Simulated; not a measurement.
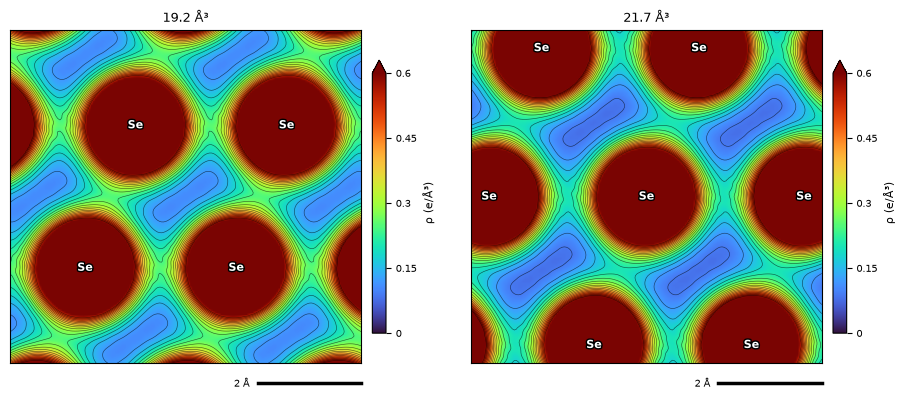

Se. The valence charge density (pseudo) of cells scaled evenly to different volumes (given per atom above each panel), on the (11̄0) plane of each (indices in the axes of the cell below), at one length scale and on one colour scale.

A generated structure, not necessarily the stable one.

The calculation used DFT, RPBE, plane waves (420 eV) with PAW, scalar-relativistic.

The density is the valence pseudo-density of a PAW calculation; it isn't the true density close to the nuclei.

The largest cell:

```yaml
crystal:
  lattice:
    - [-1.75810, 1.75810, 1.75810]
    - [1.75810, -1.75810, 1.75810]
    - [1.75810, 1.75810, -1.75810]
  atoms:
    - { symbol: Se, position: [0.00000, 0.00000, 0.00000] }
```

| volume (Å³/atom) | Se–Se contact in the plane (Å) | ρ at its midpoint (e/Å³) | 
| --- | --- | --- |
| 19.23 | 2.923 | 0.252 | 
| 20.90 | 3.006 | ? | 
| 21.74 | 3.045 | 0.196 | 

What values belong in the row with question marks?

Over the known rows ln ρ falls by 2.06 per Å of Se–Se distance (the line through the two), which gives 0.212 e/Å³ at 3.006 Å; the calculation gives 0.211 e/Å³.

Cost: 3 timed runs behind this needed 0.61 to 1.3 s of wall time each, on 2 threads of Intel Xeon 6975P-C (Granite Rapids). The hosts were shared, so the times are rough. The program was a development build.
